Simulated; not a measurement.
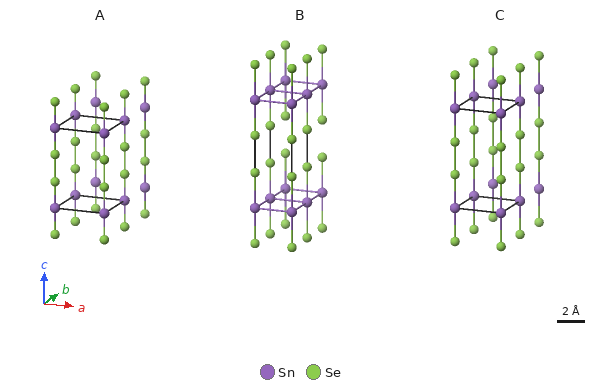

3 geometries from one relaxation of a crystal of SnSe2 (a generated structure, set up in P4/mmm) (coarse preliminary run), in shuffled order. Style: ball-and-stick. Shown: the cell of the calculation, repeated 1 × 2 × 1 with one cell outlined, slightly off an axis.

Method: DFT PBE, scalar-relativistic, plane waves, PAW. Settings: plane-wave cutoff 420 eV; k-point mesh 4 × 4 × 4; occupations gaussian; smearing width 0.1 eV; no spin polarisation; cell and atoms relaxed; force threshold 0.04 eV/Å; at most 70 steps.

> Put them in the order of the run, from the start to the converged end.

A, C, B. They are steps 0, 6, 17, at +7.187 eV per cell of the calculation, +1.440 eV per cell of the calculation relative to the last. After 14 accepted moves (17 points after the start) the energy has fallen by 7.187 eV per cell of the calculation. The largest force component goes from 5.8 to 0.0078 eV/Å. Pressure: 36.16 GPa at the start and −0.05 GPa at the end. The line search rejected the trial step at point 12 of the run, counted from 0. The SCF was repeated twice at an unchanged geometry on a basis and grid sized afresh for the cell, which shifted the energy by 87.9 meV per cell of the calculation at most. The largest moves relative to the cell, 0.014 Å, are those of Se atoms. Sn stays in place. The drawn cell changes as follows: a = b 3.972 → 2.974 Å (−25.1 %), c 6.178 → 8.352 Å (+35.2 %); the volume changes by −24.2 %. Among the contacts that change: Se–Se 3.972 → 2.974 Å, Sn–Sn 3.972 → 2.974 Å, Se–Se 2.110 → 2.880 Å, Se–Sn 2.034 → 2.736 Å. Near contacts open: Se–Se (2.11 → 2.88 Å). The space group stays P4/mmm (No. 123).

Limits of the set-up: the k-point mesh may be coarse for a cell with partly filled bands.

Timing: the PBE cell relaxation behind this (3 atoms in its input) took 80 s (wall time) on one thread of Intel Xeon Platinum 8488C (Sapphire Rapids), with a peak memory of 0.45 GiB. Command: `dft run input.yaml --threads 1 --pin off --max-ram 2048MiB --backend cpu --events-out ev --progress --plain --runs-dir out`. The host was shared, and the program was a development build.
